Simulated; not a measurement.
```xyz
4
Lattice="3.8005 0.0000 0.0000 -1.9003 3.2913 0.0000 0.0000 0.0000 6.8908" Properties=species:S:1:pos:R:3 pbc="T T T"
Cd    0.0000    0.0000    0.0000
Ge    0.0000    0.0000    3.4454
As    0.0000    2.1942    1.8719
As    1.9003    1.0971    5.0189
```

Space group P-3m1; a structure generated by program, which may or may not match a known phase.

The calculation used DFT PBE, scalar-relativistic, plane waves, PAW.

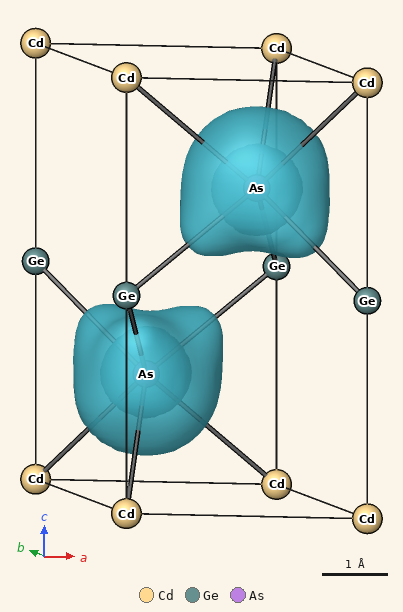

CdGeAs₂. Isosurface of the electron localisation function at 0.6 (cyan), seen slightly off an axis. Only the valence region is drawn (cores and ρ < 0.01 e/Å³ removed). Sticks mark near contacts.

> Describe the localisation domains.

At this value the surface marks out two regions on As in which the atom's valence shell and bonds are merged, counted in one cell of 4 atoms. Regions shared between cells count once.

Values along some short contacts:
Ge–As (2.70 Å): the ELF is about 0.65 at the midpoint. Cd–As (2.88 Å): the ELF is about 0.35 at the midpoint and 0.15 at its lowest between the atoms.

> Does the calculation make it a metal, or give it a gap?

It is gapless in this calculation (a metal or semimetal).

Time and hardware: the PBE cell relaxation behind this (4 atoms in its input) took 2.8 min on one thread of Arm Neoverse N1, with a peak memory of 0.67 GiB. Command: `dft run input.yaml --threads 1 --pin off --max-ram 2048MiB --backend cpu --events-out ev --progress --plain --runs-dir out`. The host was shared with other jobs. The program was a development build.
